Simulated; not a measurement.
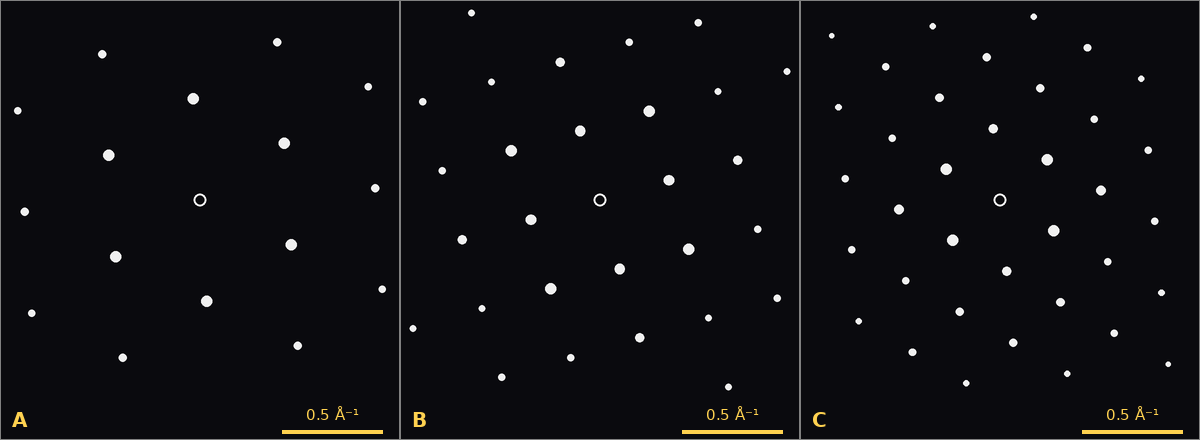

Kinematic zone-axis patterns, calculated for 120 keV electrons with B = 0.5 Å².

All three come from SmO, space group F-43m (No. 216), a = 5.579 Å. Structure: the input geometry of an electronic-structure calculation (not necessarily at equilibrium); the starting structure was generated, so it need not be a known form of this composition.

```cif
data_structure
_symmetry_space_group_name_H-M 'F-43m'
_symmetry_Int_Tables_number 216
_cell_length_a 5.5791
_cell_length_b 5.5791
_cell_length_c 5.5791
_cell_angle_alpha 90.000
_cell_angle_beta 90.000
_cell_angle_gamma 90.000
_cell_volume 173.65
loop_
_atom_site_label
_atom_site_type_symbol
_atom_site_symmetry_multiplicity
_atom_site_Wyckoff_symbol
_atom_site_fract_x
_atom_site_fract_y
_atom_site_fract_z
_atom_site_occupancy
Sm1 Sm 4 a 0.00000 0.00000 0.00000 1
O1 O 4 d 0.25000 0.25000 0.75000 1
```

> Assign the zone axes [001], [110], [111] to A, B and C.

A is [111]: hexagonal net of -2 2 0 at d = 1.97 Å and -2 0 2 at d = 1.97 Å, at 60.0°. B is [001]: square net of 2 0 0 at d = 2.79 Å and 0 2 0 at d = 2.79 Å, at 90.0°. C is [110]: centred rectangular net of -1 1 -1 at d = 3.22 Å and -1 1 1 at d = 3.22 Å, at 70.5°.

Cost: the PBEsol single point behind this (2 atoms in its input) took 29 s of wall time on 4 threads (processor not recorded). Command: `dft run input.yaml --threads 4 --pin off --max-ram 4096MiB --backend cpu --events-out ev --progress --plain --runs-dir out`. The program was a development build.
